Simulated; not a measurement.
**GaN: geometry relaxation**

System: GaN (Fm-3m, 2 atoms in the cell).
Method: DFT, PBE, PAW with the program's default frozen-core files, scalar-relativistic, no spin polarisation.

The structure was built on a prototype by a generator; it need not be a known phase. Its volume is 0.70 times that of the source entry. It belongs to a series of runs on one base structure; here: rocksalt relaxed under pressure, PAW files.

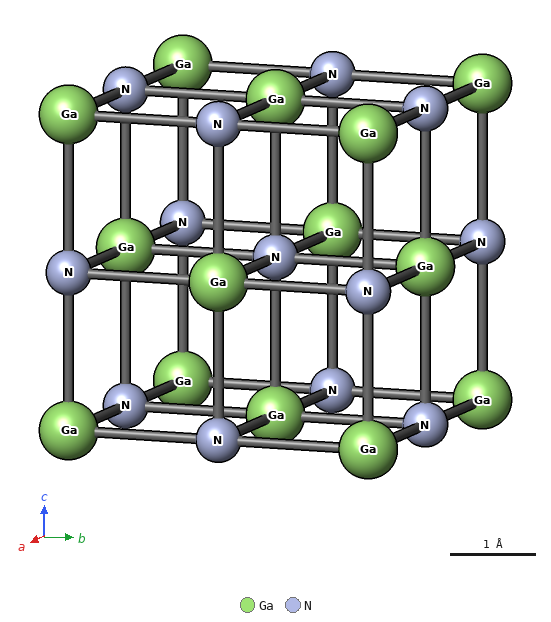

The input geometry (ball-and-stick view of the cell 4 times as large as that of the calculation, set on its symmetry axes, seen slightly off an axis).

Input file
```yaml
crystal:
  lattice:
    - [0.0, 1.8950593921, 1.8950593921]
    - [1.8950593921, 0.0, 1.8950593921]
    - [1.8950593921, 1.8950593921, 0.0]
  atoms:
    - { symbol: Ga, position: [0.0, 0.0, 0.0] }
    - { symbol: "N", position: [0.5, 0.5, 0.5] }
kpoints:
  mp_grid: { grid: [17, 17, 17] }
scf:
  occupations: { method: fermi_dirac, width: 0.1 }
hamiltonian:
  xc: pbe
  pseudopotentials: { kind: paw }
output:
  forces: true
  stress: true
  eigenvalues: true
  write_density: true
  write_potential: true
  elf: true
  volumetric_format: npy
relax:
  f_tol: 0.005
  max_steps: 40
  cell: { p_target: 170.0, stress_tol: 0.085 }
```

Launched with:
```bash
dft run input.yaml --threads 1 --pin off --max-ram 3584MiB --backend cpu --events-out ev --progress --plain --runs-dir out
```

Log
```
Engine: dft, x86_64-unknown-linux-gnu
Pseudopotentials: kind: paw
Pseudopotential: Ga, paw, valence charge 13, recommended cutoff 420 eV (normal), Ga.paw
Pseudopotential: N, paw, valence charge 5, recommended cutoff 420 eV (normal), N.paw
Functional definition: PBE
  parameter kappa = 0.804
  parameter beta = 0.06672455060314922
  exchange = pbe_x(kappa = kappa, mu = beta*pi^2/3)
  correlation = pbe_c(beta = beta)
Crystal: 2 atoms, lattice volume = 13.611 Å³
Basis set: ecut = 420 eV, 283 PW (Γ), exchange–correlation on 36×36×36 points (8 copies of the dense FFT grid, shifted against one another)
Bands: 13, of which v1, the nominal top of the filled ones, is band 9 counted from 1 (8 counted from 0)
Symmetry: 48 space group operations
Space group: Fm-3m (ITA 225), of the structure as read, at distance tolerance 2.4e-5 Å
k-points: 165 of 4913
Non-local potential: Ga, projectors of the file, l = 0: 2, l = 1: 2, l = 2: 3, l = 3: 1
Non-local potential: N, projectors of the file, l = 0: 2, l = 1: 2, l = 2: 1
PAW form: soft (Blöchl's): semilocal exchange-correlation on the pseudo side does not see the compensation charge
PAW one-centre angular grid: Ga, 590 points (default); XC on 64 Gauss nodes
PAW one-centre angular grid: N, 110 points (default); XC on 64 Gauss nodes
Initial density: superposition of atomic densities (neutral atoms: chi_scale 0, normalization atom), corrected by the library's trained network
Initial wavefunctions: pseudopotential atomic-orbital guess
Functional: x = pbe(κ = 0.804, μ = 0.2195149727645171), c = pbe(β = 0.06672455060314922)
SCF iter   1: F=—  HF=-4164.768655 eV  |F-HF|=—  |Δ(HF+E_count)|=         —  Δρ=7.19e-3  dr2=4.38e-3  ethr=1.77e-3  ⟨swp⟩=4.7  Hψ=11116  notcnv=0
preconditioner: auto → none  [insulator: Δε(μ)=3.002 eV  Ē_g=22.743 eV  σ=0.100 eV  W_gap=1.00  n_scr=0 (ndim 8)  ℏωp=42.7 eV  f_vac=0.000  D(μ)=0.00/eV (n_scr^D=0)  ε∞_Penn≈4.5]
SCF iter   2: F=—  HF=-4164.767542 eV  |F-HF|=—  |Δ(HF+E_count)|=   1.11e-3  Δρ=1.60e-3  dr2=1.23e-4  ethr=2.43e-5  ⟨swp⟩=2.2  Hψ=4425  notcnv=0
SCF iter   3: F=—  HF=-4164.767625 eV  |F-HF|=—  |Δ(HF+E_count)|=   8.32e-5  Δρ=6.84e-4  dr2=1.76e-5  ethr=6.85e-7  ⟨swp⟩=2.7  Hψ=3490  notcnv=0
SCF iter   4: F=—  HF=-4164.767660 eV  |F-HF|=—  |Δ(HF+E_count)|=   3.55e-5  Δρ=4.51e-4  dr2=1.04e-5  ethr=9.78e-8  ⟨swp⟩=2.0  Hψ=3527  notcnv=0
SCF iter   5: F=—  HF=-4164.767662 eV  |F-HF|=—  |Δ(HF+E_count)|=   1.76e-6  Δρ=9.78e-5  dr2=4.84e-7  ethr=5.79e-8  ⟨swp⟩=2.2  Hψ=3478  notcnv=0
SCF iter   6: F=-4164.767662 eV  HF=-4164.767662 eV  |F-HF|=3.52e-10  |Δ(HF+E_count)|=   2.50e-7  Δρ=1.07e-5  dr2=6.08e-9  ethr=5.56e-10  ⟨swp⟩=9.4  Hψ=15636  notcnv=0
SCF 1 converged in 6 iterations: F = -4164.767662 eV  dr2 = 6.08e-9
  greatest PAW one-centre occupation: 0.998 electrons in one spin orbital (limit 2), on the Ga atom at site 0 (counted from 0), in its partial waves of l = 2
relax step   1: F+E_penalty+E_count = -4164.76766224 eV  Δ(F+E_penalty+E_count) = +0.000e0 eV  max|allowed force component| = 6.919e-30 eV/Å  Δτ_max = 0.0000 Å  P = +166.648 GPa  Ω = 13.611 Å³  (6 SCF iters, dr2 threshold 1.00e-7 eV, accepted)
Crystal: 2 atoms, lattice volume = 13.568 Å³
Initial density: handed on by an earlier stage of this run
Initial wavefunctions: those handed on with the density
iter 1 solved again at ethr=7.33e-7 eV; its pass at ethr=3.10e-3 eV (dr2=1.32e-4 eV) is discarded
SCF iter   1: F=—  HF=-4164.722170 eV  |F-HF|=—  |Δ(HF+E_count)|=         —  Δρ=1.06e-3  dr2=1.31e-4  ethr=7.33e-7  ⟨swp⟩=2.0  Hψ=12063  notcnv=0
preconditioner: auto → none  [insulator: Δε(μ)=3.094 eV  Ē_g=22.798 eV  σ=0.100 eV  W_gap=1.00  n_scr=0 (ndim 8)  ℏωp=42.8 eV  f_vac=0.000  D(μ)=0.00/eV (n_scr^D=0)  ε∞_Penn≈4.5]
SCF iter   2: F=—  HF=-4164.722124 eV  |F-HF|=—  |Δ(HF+E_count)|=   4.65e-5  Δρ=2.47e-4  dr2=4.30e-6  ethr=7.28e-7  ⟨swp⟩=2.0  Hψ=3180  notcnv=0
SCF iter   3: F=—  HF=-4164.722123 eV  |F-HF|=—  |Δ(HF+E_count)|=   6.76e-7  Δρ=7.62e-5  dr2=2.91e-7  ethr=1.11e-9  ⟨swp⟩=10.4  Hψ=17943  notcnv=0
SCF iter   4: F=-4164.722124 eV  HF=-4164.722124 eV  |F-HF|=5.27e-8  |Δ(HF+E_count)|=   3.21e-7  Δρ=3.35e-5  dr2=5.72e-8  ethr=1.11e-9  ⟨swp⟩=8.8  Hψ=15075  notcnv=0
SCF 2 converged in 4 iterations: F = -4164.722124 eV  dr2 = 5.72e-8
relax step   2: F+E_penalty+E_count = -4164.72212365 eV  Δ(F+E_penalty+E_count) = +4.554e-2 eV  max|allowed force component| = 4.569e-30 eV/Å  Δτ_max = 0.0000 Å  P = +169.362 GPa  Ω = 13.568 Å³  energy of the carried Pulay correction = +2.316e-4 eV  (4 SCF iters, dr2 threshold 2.00e-7 eV, accepted)
Crystal: 2 atoms, lattice volume = 13.557 Å³
iter 1 solved again at ethr=4.09e-8 eV; its pass at ethr=3.10e-3 eV (dr2=7.36e-6 eV) is discarded
SCF iter   1: F=—  HF=-4164.711350 eV  |F-HF|=—  |Δ(HF+E_count)|=         —  Δρ=2.50e-4  dr2=7.29e-6  ethr=4.09e-8  ⟨swp⟩=2.0  Hψ=12065  notcnv=0
preconditioner: auto → none  [insulator: Δε(μ)=3.091 eV  Ē_g=22.808 eV  σ=0.100 eV  W_gap=1.00  n_scr=0 (ndim 8)  ℏωp=42.8 eV  f_vac=0.000  D(μ)=0.00/eV (n_scr^D=0)  ε∞_Penn≈4.5]
SCF iter   2: F=—  HF=-4164.711344 eV  |F-HF|=—  |Δ(HF+E_count)|=   6.02e-6  Δρ=6.82e-5  dr2=2.69e-7  ethr=4.05e-8  ⟨swp⟩=2.0  Hψ=3210  notcnv=0
SCF iter   3: F=-4164.711345 eV  HF=-4164.711344 eV  |F-HF|=4.59e-8  |Δ(HF+E_count)|=   3.70e-8  Δρ=2.58e-5  dr2=3.31e-8  ethr=1.11e-9  ⟨swp⟩=9.0  Hψ=14973  notcnv=0
SCF 3 converged in 3 iterations: F = -4164.711345 eV  dr2 = 3.31e-8
relax step   3: F+E_penalty+E_count = -4164.71134451 eV  Δ(F+E_penalty+E_count) = +1.078e-2 eV  max|allowed force component| = 4.437e-30 eV/Å  Δτ_max = 0.0000 Å  P = +170.001 GPa  Ω = 13.557 Å³  energy of the carried Pulay correction = +2.859e-4 eV  (3 SCF iters, dr2 threshold 2.00e-7 eV, accepted)
Initial wavefunctions: pseudopotential atomic-orbital guess (no wavefunctions were taken with the density)
iter 1 solved again at ethr=9.06e-9 eV; its pass at ethr=3.10e-3 eV (dr2=1.63e-6 eV) is discarded
SCF iter   1: F=—  HF=-4164.711042 eV  |F-HF|=—  |Δ(HF+E_count)|=         —  Δρ=4.33e-5  dr2=6.03e-8  ethr=9.06e-9  ⟨swp⟩=3.8  Hψ=18145  notcnv=0
preconditioner: auto → none  [insulator: Δε(μ)=3.089 eV  Ē_g=22.808 eV  σ=0.100 eV  W_gap=1.00  n_scr=0 (ndim 8)  ℏωp=42.8 eV  f_vac=0.000  D(μ)=0.00/eV (n_scr^D=0)  ε∞_Penn≈4.5]
SCF iter   2: F=—  HF=-4164.711038 eV  |F-HF|=—  |Δ(HF+E_count)|=   3.90e-6  Δρ=2.08e-5  dr2=1.48e-8  ethr=3.35e-10  ⟨swp⟩=1.9  Hψ=2928  notcnv=0
SCF iter   3: F=—  HF=-4164.711038 eV  |F-HF|=—  |Δ(HF+E_count)|=   1.49e-8  Δρ=3.46e-6  dr2=1.29e-9  ethr=8.24e-11  ⟨swp⟩=2.2  Hψ=3147  notcnv=0
SCF iter   4: F=-4164.711038 eV  HF=-4164.711038 eV  |F-HF|=5.46e-12  |Δ(HF+E_count)|=  4.95e-10  Δρ=4.72e-7  dr2=1.18e-11  ethr=1.00e-12  ⟨swp⟩=4.9  Hψ=11410  notcnv=0
SCF 4 converged in 4 iterations: F = -4164.711038 eV  dr2 = 1.18e-11
relax step   4: F+E_penalty+E_count = -4164.71103764 eV  Δ(F+E_penalty+E_count) = +3.069e-4 eV  max|allowed force component| = 2.728e-30 eV/Å  Δτ_max = 0.0000 Å  P = +169.969 GPa  Ω = 13.557 Å³  stress off target by 3.09e-2 GPa  SCF on the basis re-selected at this cell (its energy is not comparable with the rows above)  (4 SCF iters)
```

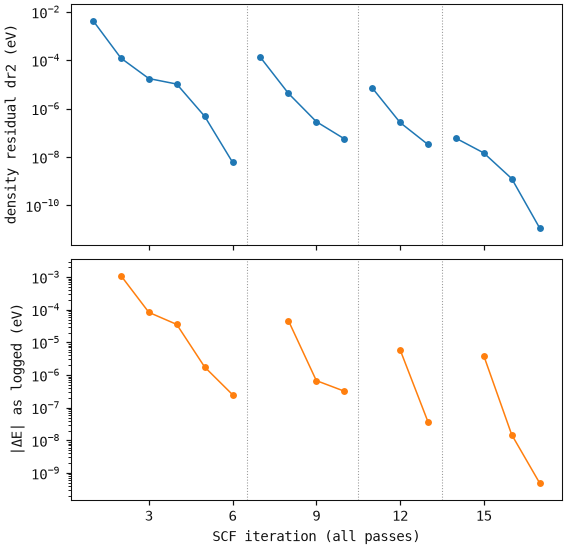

Convergence of the self-consistent field: density residual dr2 and size of the energy change against the SCF iteration. The dotted lines part the SCF passes of the relaxation: geometry steps, rejected trials and re-solves on a re-selected basis. The passes take 6, 4, 3 and 4 iterations.

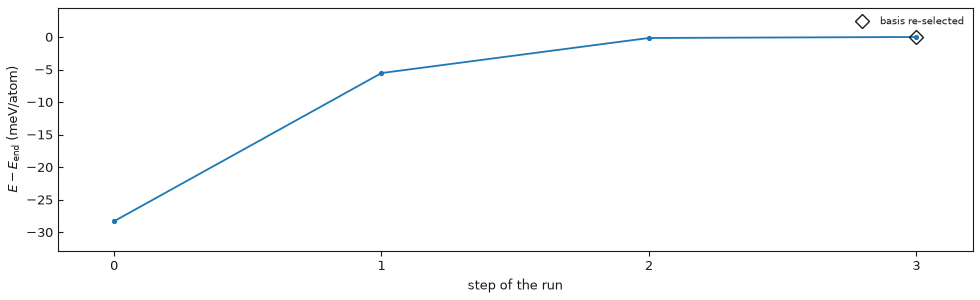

Progress of the relaxation, step by step (the first geometry is step 0 here and step 1 in the log). Over 2 geometry steps the energy rises by 28.2 meV per atom. All forces vanish by symmetry, so only the cell relaxes. Pressure: 166.65 GPa at the start and 169.97 GPa at the end. The atoms keep their places relative to the cell (all moves are under 0.005 Å). A last SCF at the same geometry on a re-selected plane-wave basis shifts the energy by +0.2 meV per atom.

```
basis re-selected at this cell: Δ(F+E_penalty+E_count) = +3.069e-4 eV, ΔP = -0.032 GPa vs the last step (what re-selecting the basis moved, of the pressure what is left beyond the Pulay correction that the steps carried, after the strain that the cell walked since its last selection, with what the two solves' SCF thresholds leave and, on support functions, any second-order correction that the steps lacked; it is no measure of the basis error at this ecutwfc). This SCF's stress stands 3.09e-2 GPa from its target on what of the cell is left free (relax.cell.stress_tol is 8.50e-2 GPa) and its largest allowed force component is 2.73e-30 eV/Å (relax.f_tol is 5.00e-3 eV/Å): within both
SCF converged after 4 iterations
Free energy (F): -4164.711038 eV
Harris-Foulkes:  -4164.711038 eV  (|F-HF|=5.46e-12)
Internal energy: -4164.711038 eV  (E = F + TS)
E sigma→0 (E₀):  -4164.711038 eV
Fermi energy:    21.805874 eV
--- Per-component energies (eV) ---
  E_band       = 158.289953
  E_kinetic    = 267.222371
  E_local      = -1379.841044  (includes V_loc(G=0)·N_el)
  E_nonlocal   = 480.934628
  E_hartree    = 687.751259
  E_xc         = -134.867575
  E_vxc        = -142.438685  (∫ρ·V_xc dr)
  E_paw        = -2124.556689  (= ΣΔE_a)
  E_vpaw       = -443.089711  (= ΣTr[D̂ρ^β])
  E_aug_tail   = -0.000099  (compensation charges beyond the density's cutoff)
  E_ewald      = -1961.353889
  E_smearing   = -0.000000  (= −TS)
  E_closure    = -0.000000  (closes the sum)
  Σ components = -4164.711038   (vs F -4164.711038, Δ=0.00e0)
--- Forces (eV/Å), atoms counted from 1 ---
  atom   1  Ga    -0.00000000     0.00000000    -0.00000000
  atom   2  N      0.00000000    -0.00000000     0.00000000
  max |Σ_I F_I| component: 5.06e-30 eV/Å
--- Stress (GPa, compression-positive) ---
      169.969089      -0.000000      -0.000000
       -0.000000     169.969089       0.000000
       -0.000000       0.000000     169.969089
  P = ⅓ Tr σ = 169.9691 GPa (1699.691 kbar)
--- Band table (eV; the first three rows and the last of 165) ---
  k-point 0: bands = ["-1.1272", "5.7616", "5.7616", "5.7616", "5.9827", "5.9827", "19.0505", "19.0505", "19.0505", "26.7755", "36.7200", "36.7200", "36.7200"]
  k-point 1: bands = ["-1.0349", "5.7501", "5.7705", "5.7705", "5.9661", "5.9661", "18.6773", "19.0791", "19.0791", "27.0369", "35.0583", "36.7049", "36.7049"]
  k-point 2: bands = ["-0.7608", "5.7159", "5.7780", "5.7780", "5.9372", "5.9372", "17.7017", "19.1604", "19.1604", "27.6332", "33.4851", "36.4354", "36.4354"]
  k-point 164: bands = ["2.6505", "5.5748", "5.6168", "5.7101", "6.4139", "9.3888", "12.4170", "12.9216", "14.7797", "28.2218", "32.0808", "32.4195", "33.9429"]
--- Relaxed structure (3 steps of the walk, 3 accepted, 1 SCFs on fresh bases) ---
  F+E_penalty+E_count = -4164.71103764 eV   max|allowed force component| = 2.728e-30 eV/Å   (the final SCF, on the basis selected at the relaxed cell)
  cell:  # Å, volume = 13.5574 Å³
    - [-2.637253102963519e-36, 1.8925555937009229, 1.8925555937009229]
    - [1.8925555937009229, -1.051418076709803e-34, 1.8925555937009229]
    - [1.8925555937009229, 1.8925555937009229, 1.0877425062411876e-34]
  atoms:
    - { symbol: Ga, position: [-1.1578825078966176e-37, 9.097648276351844e-38, 2.233059122365837e-37] }
    - { symbol: N, position: [0.5, 0.5, 0.5] }
```

File rho_z.tsv
```
# z_ang	rho[e/angstrom^3]
# format = dft-planar-average/11
# lattice	-0.000000000	1.892555594	1.892555594
# lattice	1.892555594	-0.000000000	1.892555594
# lattice	1.892555594	1.892555594	0.000000000
# sites	2
# site	31	0.000000000	0.000000000	-0.000000000
# site	7	1.892555594	1.892555594	1.892555594
0.000000	2.909767e0
0.148693	2.558986e0
0.297386	1.808832e0
0.446080	1.173503e0
0.594773	8.630501e-1
0.743466	8.020669e-1
0.892159	8.575846e-1
1.040852	9.360088e-1
1.189546	9.902533e-1
1.338239	1.008079e0
1.486932	9.902533e-1
1.635625	9.360088e-1
1.784319	8.575846e-1
1.933012	8.020669e-1
2.081705	8.630501e-1
2.230398	1.173503e0
2.379091	1.808832e0
2.527785	2.558986e0
```

File v_z.tsv
```
# z_ang	v_es[eV]	v_tot[eV]
# format = dft-planar-average/11
# xc	pbe
# density_cutoff_ev	1680
# datasets	Ga=:simpson_from_first_knot:soft	N=:simpson_from_first_knot:soft
# lattice	-0.000000000	1.892555594	1.892555594
# lattice	1.892555594	-0.000000000	1.892555594
# lattice	1.892555594	1.892555594	0.000000000
# sites	2
# site	31	0.000000000	0.000000000	-0.000000000
# site	7	1.892555594	1.892555594	1.892555594
0.000000	9.015644e0	-4.651411e0
0.148693	9.118436e0	-4.548215e0
0.297386	9.453130e0	-4.224867e0
0.446080	9.829908e0	-3.889394e0
0.594773	9.782813e0	-4.002873e0
0.743466	9.290565e0	-4.584539e0
0.892159	8.661517e0	-5.340670e0
1.040852	8.107785e0	-6.028001e0
1.189546	7.683007e0	-6.532112e0
1.338239	7.492748e0	-6.742597e0
1.486932	7.683007e0	-6.532112e0
1.635625	8.107785e0	-6.028001e0
1.784319	8.661517e0	-5.340670e0
1.933012	9.290565e0	-4.584539e0
2.081705	9.782813e0	-4.002873e0
2.230398	9.829908e0	-3.889394e0
2.379091	9.453130e0	-4.224867e0
2.527785	9.118436e0	-4.548215e0
```

Trajectory as extended XYZ (Å, eV, eV/Å), 4 frames, from step=1 to step=4
```
2
Lattice="0.0000 1.8951 1.8951 1.8951 0.0000 1.8951 1.8951 1.8951 0.0000" Properties=species:S:1:pos:R:3:forces:R:3 step=1 energy=-4164.76766 pressure_GPa=166.65
Ga    0.0000    0.0000    0.0000    0.0000   0.0000   0.0000
N     1.8951    1.8951    1.8951    0.0000   0.0000   0.0000
2
Lattice="0.0000 1.8930 1.8930 1.8930 0.0000 1.8930 1.8930 1.8930 0.0000" Properties=species:S:1:pos:R:3:forces:R:3 step=2 energy=-4164.72212 pressure_GPa=169.36
Ga    0.0000    0.0000    0.0000    0.0000   0.0000   0.0000
N     1.8930    1.8930    1.8930    0.0000   0.0000   0.0000
2
Lattice="0.0000 1.8926 1.8926 1.8926 0.0000 1.8926 1.8926 1.8926 0.0000" Properties=species:S:1:pos:R:3:forces:R:3 step=3 energy=-4164.71134 pressure_GPa=170.00
Ga    0.0000    0.0000    0.0000    0.0000   0.0000   0.0000
N     1.8926    1.8926    1.8926    0.0000   0.0000   0.0000
2
Lattice="0.0000 1.8926 1.8926 1.8926 0.0000 1.8926 1.8926 1.8926 0.0000" Properties=species:S:1:pos:R:3:forces:R:3 step=4 energy=-4164.71104 pressure_GPa=169.97
Ga    0.0000    0.0000    0.0000    0.0000   0.0000   0.0000
N     1.8926    1.8926    1.8926    0.0000   0.0000   0.0000
```

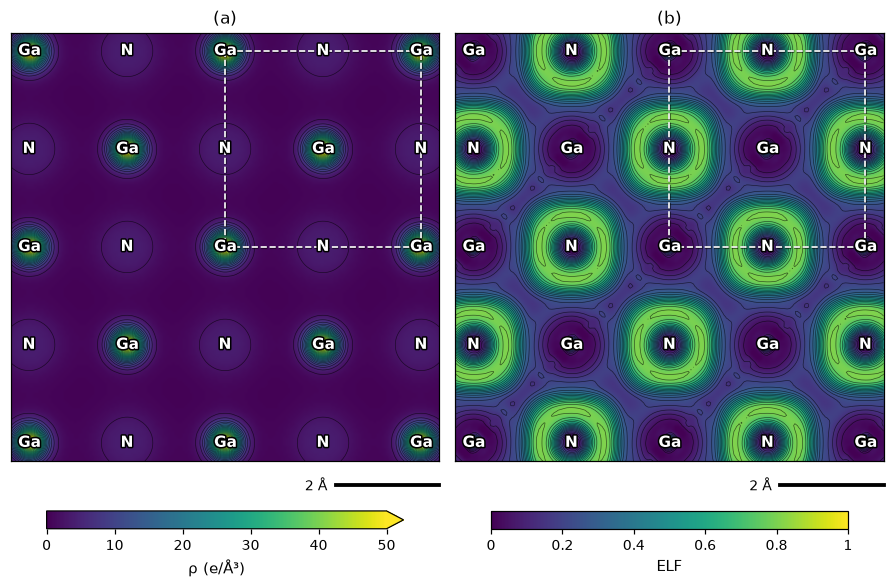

(a) valence pseudo-density; (b) ELF on the (010) plane of the conventional cell. Ga–N (1.89 Å): ρ at the midpoint is about 0.81 e/Å³; the ELF is about 0.40 at the midpoint. Away from the nuclei the density in this plane falls to 0.3 e/Å³ at its lowest. The strong features right at Ga lie inside the PAW spheres (semicore, d or f shells) and say nothing about bonding. Core electrons are frozen (PAW), so the fields are smoothed inside the atomic spheres.

Results in brief

- outcome: converged
- space group (tolerance 0.01 Å): Fm-3m (225)
- electrons treated: 18
- free energy: −4164.7110 eV
- Fermi energy: 21.806 eV
- pressure: 169.97 GPa
- final volume: 13.56 Å³
- largest force (length of the vector) at the end: under 0.001 eV/Å
- final cell: a = 2.676 Å, b = 2.676 Å, c = 2.676 Å, α = 60.00°, β = 60.00°, γ = 60.00°
- hardware: 1 thread of Intel Xeon (Sapphire Rapids), 64 GiB of memory available, shared host
- wall time: 7 s
- peak memory: 0.38 GiB

Remarks

The cell was relaxed to the target pressure of the input; what is minimised is then the enthalpy E + pV.
